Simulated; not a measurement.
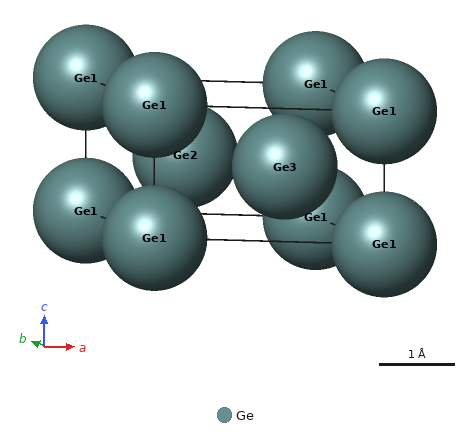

**Figure 1.** The structure (spheres-only view of the cell of the calculation, seen slightly off an axis; atoms are numbered from 1 in the order of the input).

## Ge: a failed or faulty run and its cure

System: Ge (P6/mmm, 3 atoms in the cell).
Method of run A: DFT, PBE, all-electron LAPW, no spin polarisation.

Some settings of this run were made unusual or wrong on purpose. Text and figures count atoms from 1; the logs count them from 0 in places.

**Input, run A**
```yaml
crystal:
  lattice:
    - [3.16480647, 0.0, 0.0]
    - [-1.58240323, 2.7408028, 0.0]
    - [0.0, 0.0, 1.79864285]
  atoms:
    - { symbol: Ge, position: [0.0, 0.0, 0.0] }
    - { symbol: Ge, position: [0.3333333333, 0.6666666667, 0.5] }
    - { symbol: Ge, position: [0.6666666667, 0.3333333333, 0.5] }
kpoints:
  mp_grid: { grid: [8, 8, 10] }
scf:
  occupations: { method: fermi_dirac, width: 0.08 }
  max_iter: 75
hamiltonian:
  xc: pbe
  pseudopotentials: { kind: all_electron, lapw: { basis_error: 0.001 } }
output:
  forces: true
  stress: true
  eigenvalues: true
  populations: true
```

Launched with:
```bash
dft run input.yaml --threads 1 --pin off --max-ram 3072MiB --backend cpu --events-out ev --progress --plain --runs-dir out
```

Hardware: 1 thread of Arm Neoverse V1, 24 GiB of memory available, shared host.

**Output, shortened to warnings, some set-up lines, iterations and results (run A)**
```
Basis set: ecut = 665.7860265369006 eV, 595 PW (Γ), exchange–correlation at level 2
Symmetry: 24 space group operations
k-points: 60 of 640
Initial density: superposition of atomic densities (chi_scale 0.1, normalization cell)
[...]
SCF iter   1: F=—  HF=-171282.623800 eV  |F-HF|=—  |Δ(HF+E_count)|=         —  Δρ=7.26e-2  dr2=2.39e-1  ethr=3.62e-4  ⟨swp⟩=3.0  Hψ=15528  notcnv=0
SCF iter   2: F=—  HF=-171282.064367 eV  |F-HF|=—  |Δ(HF+E_count)|=   5.59e-1  Δρ=2.63e-2  dr2=2.89e-2  ethr=3.62e-4  ⟨swp⟩=2.1  Hψ=6910  notcnv=0
SCF iter   3: F=—  HF=-171281.996942 eV  |F-HF|=—  |Δ(HF+E_count)|=   6.74e-2  Δρ=1.32e-2  dr2=6.94e-3  ethr=4.37e-5  ⟨swp⟩=2.0  Hψ=6507  notcnv=0
SCF iter   4: F=—  HF=-171281.986840 eV  |F-HF|=—  |Δ(HF+E_count)|=   1.01e-2  Δρ=1.24e-3  dr2=8.37e-5  ethr=1.26e-7  ⟨swp⟩=2.2  Hψ=11438  notcnv=0
SCF iter   5: F=—  HF=-171281.986871 eV  |F-HF|=—  |Δ(HF+E_count)|=   3.07e-5  Δρ=4.33e-4  dr2=3.77e-5  ethr=1.26e-7  ⟨swp⟩=3.0  Hψ=6664  notcnv=0
SCF iter   6: F=—  HF=-171281.986824 eV  |F-HF|=—  |Δ(HF+E_count)|=   4.66e-5  Δρ=6.81e-5  dr2=2.43e-7  ethr=5.71e-8  ⟨swp⟩=2.9  Hψ=6611  notcnv=0
SCF iter   7: F=-171281.986824 eV  HF=-171281.986824 eV  |F-HF|=0.00e0  |Δ(HF+E_count)|=   9.89e-8  Δρ=1.46e-5  dr2=9.97e-9  ethr=3.68e-10  ⟨swp⟩=2.5  Hψ=6554  notcnv=0
SCF 1 converged in 7 iterations: F = -171281.986824 eV  dr2 = 9.97e-9
SCF converged after 7 iterations
Free energy (F): -171281.986824 eV
Harris-Foulkes:  -171281.986824 eV  (|F-HF|=0.00e0)
Internal energy: -171281.972582 eV  (E = F + TS)
E sigma→0 (E₀):  -171281.979703 eV
Entropy (-TS):   -0.014242 eV (-4.747 meV/atom)
Fermi energy:    54.970090 eV
--- Per-component energies (eV) ---
  E_band       = -565.157531
  E_kinetic    = 175355.803803
  E_xc         = -6576.654832
  E_electrostatic = -340061.121554  (all electrons and nuclei)
  E_smearing   = -0.014242  (= −TS)
  E_closure    = 0.000000  (closes the sum)
  E_atoms      = -171335.399752  (free atoms, spherical and without spin; not in F)
  Σ components = -171281.986824   (vs F -171281.986824, Δ=0.00e0)
  Basis errors (estimates in eV, not in F): energy 3.0e-4 per atom: plane waves 2.7e-4 (1.4e-4 summed), levels above the bands 1.7e-82, relativity 3.5e-8, radial functions 3.0e-5, core shells 4.6e-8; eigenvalues (radial functions only) 1.6e-6; not estimated: angular momenta, meshes, grids; target …
--- Forces (eV/Å), atoms counted from 1 ---
  atom   1  Ge    -0.00000000     0.00000000     0.00000000
  atom   2  Ge     0.00000000     0.00000000    -0.00000000
  atom   3  Ge    -0.00000000    -0.00000000     0.00000000
  max |Σ_I F_I| component: 1.88e-29 eV/Å
--- Stress (GPa, compression-positive) ---
     1597.493945       0.000000      -0.000000
        0.000000    1597.493945       0.000000
       -0.000000       0.000000    1772.973382
  P = ⅓ Tr σ = 1655.9871 GPa (16559.871 kbar)
--- Löwdin populations: 3 sites ---
  site symbol       q [e]
     0     Ge     31.9286
     1     Ge     31.8936
     2     Ge     31.8936
  spilling = 0.002960 (of n_electrons = 96.000000)
```

Q: Diagnose this run and give a change of the input that cures it.

A: This input holds a deliberate fault: a lattice far too small (`crystal.lattice`). The atoms are squeezed together and the pressure is enormous. The program still converged, but the numbers can't be taken as results for the intended system.

A run of the same system that converges differs from this input as follows (lines with − go, lines with + come):
```diff
-    - [3.16480647, 0.0, 0.0]
-    - [-1.58240323, 2.7408028, 0.0]
-    - [0.0, 0.0, 1.79864285]
+    - [4.7218417839, 0.0, 0.0]
+    - [-2.3609208919, 4.0892349375, 0.0]
+    - [0.0, 0.0, 2.6577268179]
-  max_iter: 75
```

**Output, shortened to warnings, some set-up lines, iterations and results (run B)**
```
Basis set: ecut = 256.88300395473016 eV, 499 PW (Γ), exchange–correlation at level 2
Symmetry: 24 space group operations
k-points: 60 of 640
Initial density: superposition of atomic densities (chi_scale 0.1, normalization cell)
[...]
SCF iter   1: F=—  HF=-171347.815786 eV  |F-HF|=—  |Δ(HF+E_count)|=         —  Δρ=1.15e-2  dr2=7.07e-2  ethr=1.07e-4  ⟨swp⟩=3.0  Hψ=15641  notcnv=0
SCF iter   2: F=—  HF=-171347.771868 eV  |F-HF|=—  |Δ(HF+E_count)|=   4.39e-2  Δρ=7.41e-3  dr2=3.52e-2  ethr=1.07e-4  ⟨swp⟩=2.0  Hψ=6966  notcnv=0
SCF iter   3: F=—  HF=-171347.764137 eV  |F-HF|=—  |Δ(HF+E_count)|=   7.73e-3  Δρ=4.16e-3  dr2=1.26e-2  ethr=5.34e-5  ⟨swp⟩=2.0  Hψ=6941  notcnv=0
SCF iter   4: F=—  HF=-171347.761053 eV  |F-HF|=—  |Δ(HF+E_count)|=   3.08e-3  Δρ=1.75e-3  dr2=2.73e-3  ethr=1.90e-5  ⟨swp⟩=2.0  Hψ=6949  notcnv=0
SCF iter   5: F=—  HF=-171347.760830 eV  |F-HF|=—  |Δ(HF+E_count)|=   2.23e-4  Δρ=2.34e-4  dr2=3.27e-5  ethr=4.96e-8  ⟨swp⟩=2.0  Hψ=11840  notcnv=0
SCF iter   6: F=—  HF=-171347.760834 eV  |F-HF|=—  |Δ(HF+E_count)|=   4.56e-6  Δρ=1.02e-4  dr2=8.12e-6  ethr=4.96e-8  ⟨swp⟩=2.0  Hψ=6945  notcnv=0
SCF iter   7: F=—  HF=-171347.760836 eV  |F-HF|=—  |Δ(HF+E_count)|=   1.68e-6  Δρ=3.96e-5  dr2=6.67e-7  ethr=1.23e-8  ⟨swp⟩=2.0  Hψ=6947  notcnv=0
SCF iter   8: F=—  HF=-171347.760833 eV  |F-HF|=—  |Δ(HF+E_count)|=   2.99e-6  Δρ=1.65e-5  dr2=1.38e-7  ethr=1.01e-9  ⟨swp⟩=2.5  Hψ=6993  notcnv=0
SCF iter   9: F=-171347.760833 eV  HF=-171347.760833 eV  |F-HF|=1.48e-9  |Δ(HF+E_count)|=   1.60e-8  Δρ=3.76e-6  dr2=8.38e-9  ethr=2.09e-10  ⟨swp⟩=2.5  Hψ=6999  notcnv=0
SCF 1 converged in 9 iterations: F = -171347.760833 eV  dr2 = 8.38e-9
SCF converged after 9 iterations
Free energy (F): -171347.760833 eV
Harris-Foulkes:  -171347.760833 eV  (|F-HF|=1.48e-9)
Internal energy: -171347.738083 eV  (E = F + TS)
E sigma→0 (E₀):  -171347.749458 eV
Entropy (-TS):   -0.022750 eV (-7.583 meV/atom)
Fermi energy:    14.439907 eV
--- Per-component energies (eV) ---
  E_band       = -2834.328933
  E_kinetic    = 174950.320162
  E_xc         = -6512.123160
  E_electrostatic = -339785.935084  (all electrons and nuclei)
  E_smearing   = -0.022750  (= −TS)
  E_closure    = 0.000000  (closes the sum)
  E_atoms      = -171335.399752  (free atoms, spherical and without spin; not in F)
  Σ components = -171347.760833   (vs F -171347.760833, Δ=0.00e0)
  Basis errors (estimates in eV, not in F): energy 3.0e-4 per atom: plane waves 2.9e-4 (1.6e-4 summed), levels above the bands 2.7e-28, relativity 1.9e-8, radial functions 1.5e-5, core shells 3.6e-11; eigenvalues (radial functions only) 3.4e-6; not estimated: angular momenta, meshes, grids; target …
--- Forces (eV/Å), atoms counted from 1 ---
  atom   1  Ge     0.00000000     0.00000000     0.00000000
  atom   2  Ge     0.00000000    -0.00000000     0.00000000
  atom   3  Ge     0.00000000     0.00000000     0.00000000
  max |Σ_I F_I| component: 2.89e-19 eV/Å
--- Stress (GPa, compression-positive) ---
       10.854070       0.000000       0.000000
        0.000000      10.854070       0.000000
        0.000000       0.000000      10.798689
  P = ⅓ Tr σ = 10.8356 GPa (108.356 kbar)
--- Löwdin populations: 3 sites ---
  site symbol       q [e]
     0     Ge     31.8875
     1     Ge     32.0010
     2     Ge     32.0010
  spilling = 0.001151 (of n_electrons = 96.000000)
```

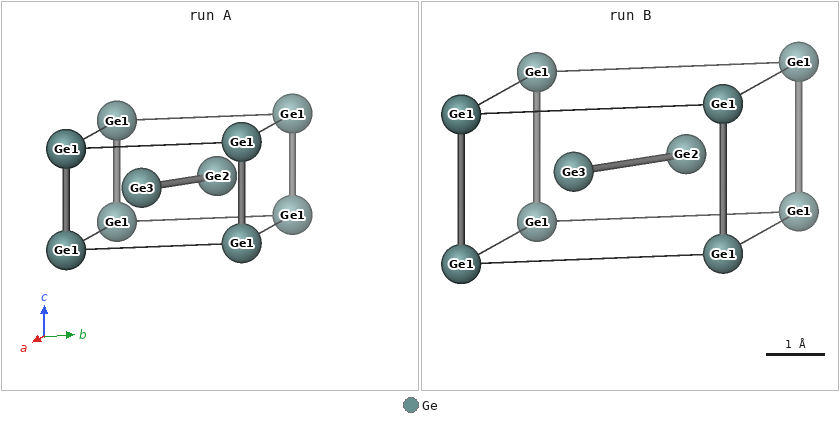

**Figure 2.** The two input geometries at one scale (ball-and-stick view of the cell of the calculation, seen slightly off an axis). The atoms keep their places relative to the cell (all moves are under 0.005 Å). The drawn cell changes as follows: a = b 3.165 → 4.722 Å (+49.2 %), c 1.799 → 2.658 Å (+47.8 %); the volume changes by +228.9 %. Among the contacts that change: Ge2–Ge3 1.827 → 2.726 Å, Ge1–Ge1 1.799 → 2.658 Å.

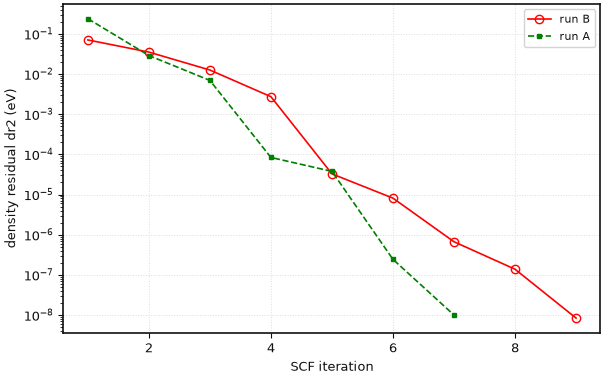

**Figure 3.** Convergence of the two runs: density residual dr2 against the SCF iteration. Run B takes 9 iterations in all, and run A takes 7.

**The two runs side by side**

| quantity | run A | run B |
| --- | --- | --- |
| outcome | converged | converged |
| free energy per atom (eV) | −57093.9956 | −57115.9203 |
| energy per atom, smearing taken to zero (eV) | −57093.9932 | −57115.9165 |
| pressure (GPa) | 1655.99 | 10.84 |
| volume per atom (Å³) | 5.20 | 17.11 |
| largest force (eV/Å) | 0.000 | 0.000 |
| SCF iterations | 7 | 9 |
| irreducible k-points | 60 | 60 |
| plane waves at Γ | 595 | 499 |
| wall time (shared host) | 37 s | 31 s |

With the same functional and potentials, run B lies 21924.7 meV per atom lower. The pressure goes from 1655.99 to 10.84 GPa. The volume per atom goes from 5.20 to 17.11 Å³. The SCF takes 9 iterations against 7. The plane waves at Γ go from 595 to 499.

Notes on run B: The cell is under a pressure of 10.8 GPa at this level, so it is not at its equilibrium volume.
